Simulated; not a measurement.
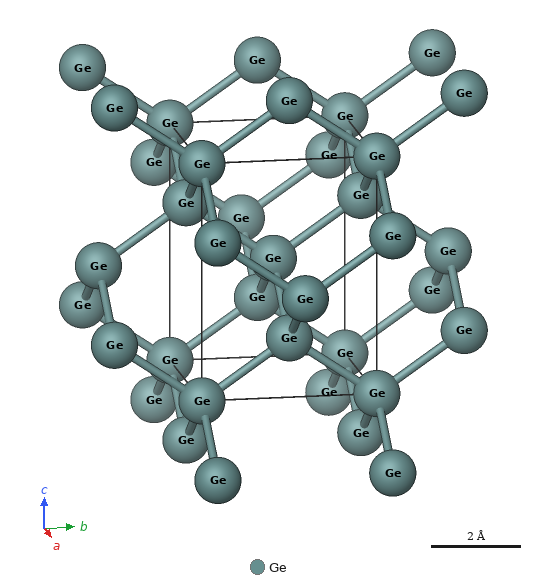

Structure drawing (ball-and-stick), viewed slightly off an axis. The wireframe shows the conventional unit cell. Outside the box, the atoms bonded to those within are drawn.

Ge, space group I4_1/amd (No. 141), a = 4.012 Å, b = 4.012 Å, c = 5.504 Å, α = 90.00°, β = 90.00°, γ = 90.00°. The model was built from a structure type filled with this element by a generator (whether the element takes this form wasn't checked). The cell was then strained or its atoms displaced on purpose. The program was used for an electronic-structure calculation on it.

This one geometry was computed with an electronic-structure code (DFT, plane waves, PAW) at four levels of theory: r2SCAN with spin-orbit coupling, HSE06, PBE and r2SCAN. It was relaxed with r2SCAN and then strained.

Which level gives the highest pressure at this volume, and what does that say about its equilibrium volume?

Answer. Highest: PBE (5.3 GPa), which points to the largest equilibrium volume. Lowest, with the smallest volume: r2SCAN with spin-orbit coupling (2.3 GPa), HSE06 (2.8 GPa) and r2SCAN (2.3 GPa). Levels within 0.5 GPa of each other can't be told apart.

How does the band gap change with the level of theory?

Answer. PBE: a gap of 0.07 eV, direct; r2SCAN with spin-orbit coupling: a gap of 0.31 eV, indirect; r2SCAN: a gap of 0.36 eV, indirect; HSE06: a gap of 0.70 eV, indirect.

Collect the results in a table.

Answer.
| level | cutoff (eV) | k-mesh of the run's cell | gap (eV) | pressure (GPa) |
| --- | --- | --- | --- | --- |
| r2SCAN with spin-orbit coupling | 500 | 8×8×8 | 0.31 | 2.3 |
| HSE06 | 420 | 6×6×6 | 0.70 | 2.8 |
| PBE | 420 | 8×8×8 | 0.07 | 5.3 |
| r2SCAN | 500 | 8×8×8 | 0.36 | 2.3 |

Gaps are taken on the k-mesh or band path of each run.

Timing: 4 timed runs behind this (inputs of 2 atoms) took 1.1 to 39 s of wall time each, on 2 threads of AMD EPYC 7R13 (Zen 3), plus one NVIDIA H100 GPU for 2 of the runs. Among them: PBE single point, 1.1 s on 2 threads; r2SCAN single point, 2.6 s on 2 threads; HSE06 single point, 39 s on one NVIDIA H100 GPU, with 2 threads. The times give a sense of scale, and aren't a controlled comparison. The hosts were shared, and the program was a development build.
